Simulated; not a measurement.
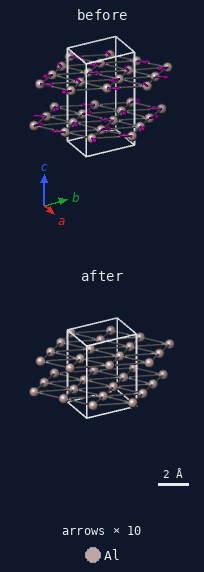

The structure of solid Al (built on the random type) (coarse preliminary run) before (top) and after (bottom) a relaxation, at one scale. The purple arrows give the displacements (the part carried along by the change of the cell is left out), 10 times their true length.

A ball-and-stick model of the cell of the calculation, seen slightly off an axis.

Case: random cell with space group P6_3/mcm (No. 193).

These are results of DFT PBE, scalar-relativistic, plane waves, PAW, not measurements. Settings: plane-wave cutoff 420 eV; k-point mesh 6 × 6 × 4; occupations gaussian; smearing width 0.1 eV; no spin polarisation; cell and atoms relaxed; force threshold 0.04 eV/Å; at most 70 steps.

**What changed between the two?**

The largest moves relative to the cell, 0.100 Å, are those of Al atoms. Cell: a = b 4.667 → 4.810 Å (+3.1 %), c 6.452 → 5.003 Å (−22.5 %). Volume −17.6 %. Among the contacts that change: Al–Al 2.526 → 2.777 Å, Al–Al 2.782 → 2.777 Å. Bond angles that change, for instance: Al–Al–Al 114.0° → 120.0°, Al–Al–Al 174.0° → 180.0°, Al–Al–Al 63.0° → 60.0°. The space group (tolerance 0.01 Å) goes from P6_3/mcm (No. 193) to P6_3/mmc (No. 194). Over 7 accepted moves (9 points after the start) the energy falls by 2.021 eV per cell of the calculation. Largest force component: 1.3 eV/Å at the start, 0.0001 eV/Å at the end. Pressure: 0.40 GPa at the start and 0.22 GPa at the end. The line search rejected the trial step at point 6 of the run, counted from 0. At 1 point the geometry stayed and the basis and grid were re-selected for the new cell (energy shift of 0.4 meV per cell of the calculation at most each time).

Cost: the PBE cell relaxation behind this (6 atoms in its input) needed 14 s of wall time on one thread (processor not recorded). The program was a development build.
